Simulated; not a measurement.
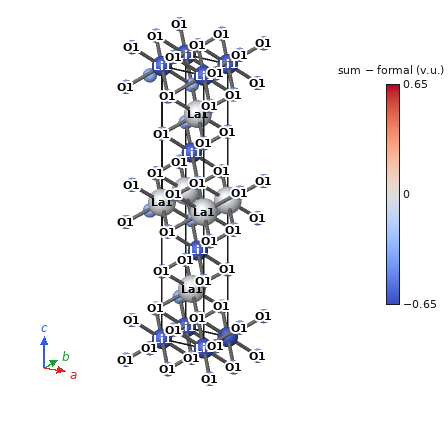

Atoms of LiLaO₂ in space group R-3m coloured by their computed bond-valence sum less the size of their formal valence (view slightly off an axis).

Bond valence s = exp((R0 − d)/b), R0 fitted to published crystal structures with b = 0.37 Å; R0 in Å: Li+–O 1.449; La3+–O 2.164.

The cell is taken from the input geometry of an electronic-structure calculation (not necessarily at equilibrium); the starting structure was generated, so it need not be a known form of this composition.

```
CELL_PARAMETERS angstrom
3.63103 0.00000 0.00000
-1.81552 3.14457 0.00000
0.00000 0.00000 15.11649
ATOMIC_POSITIONS crystal
Li 0.00000 0.00000 0.00000
La 0.66667 0.33333 0.83333
O 0.33333 0.66667 0.91431
O 0.00000 0.00000 0.75236
Li 0.66667 0.33333 0.33333
La 0.33333 0.66667 0.16667
O 0.00000 0.00000 0.24764
O 0.66667 0.33333 0.08569
Li 0.33333 0.66667 0.66667
La 0.00000 0.00000 0.50000
O 0.66667 0.33333 0.58097
O 0.33333 0.66667 0.41903
```

Site labels: Li1 at 0.000, 0.000, 0.000; La1 at 0.667, 0.333, 0.833; O1 at 0.333, 0.667, 0.914.

### Which site departs most from its formal valence?

Li1, whose sum is 0.39 against 1: it is underbonded, its bonds being long for the ion.

### Give the sums of all sites.

| site | x, y, z | formal valence | bond-valence sum | difference |
| --- | --- | --- | --- | --- |
| Li1 | 0.000, 0.000, 0.000 | +1 | 0.39 | -0.61 |
| La1 | 0.667, 0.333, 0.833 | +3 | 2.98 | -0.02 |
| O1 | 0.333, 0.667, 0.914 | −2 | 1.69 | -0.31 |

### Is the structure strained by this measure?

The global instability index (root mean square of the differences over all atoms) is 0.38 v.u.: above 0.2, which by the usual rule of thumb marks a strained structure, or a parameter that doesn't suit the bond. The cell was not relaxed for this table, and a volume that is off by a few per cent shifts all sums together.

Timing: the PBE single point behind this (4 atoms in its input) took 1.3 s on 4 threads of Arm Neoverse N1, with a peak memory of 0.39 GiB. Command: `dft run input.yaml --threads 4 --pin off --max-ram 3686MiB --backend cpu --events-out ev --progress --plain --runs-dir out`. The host was shared, so the time is rough. The program was a development build.
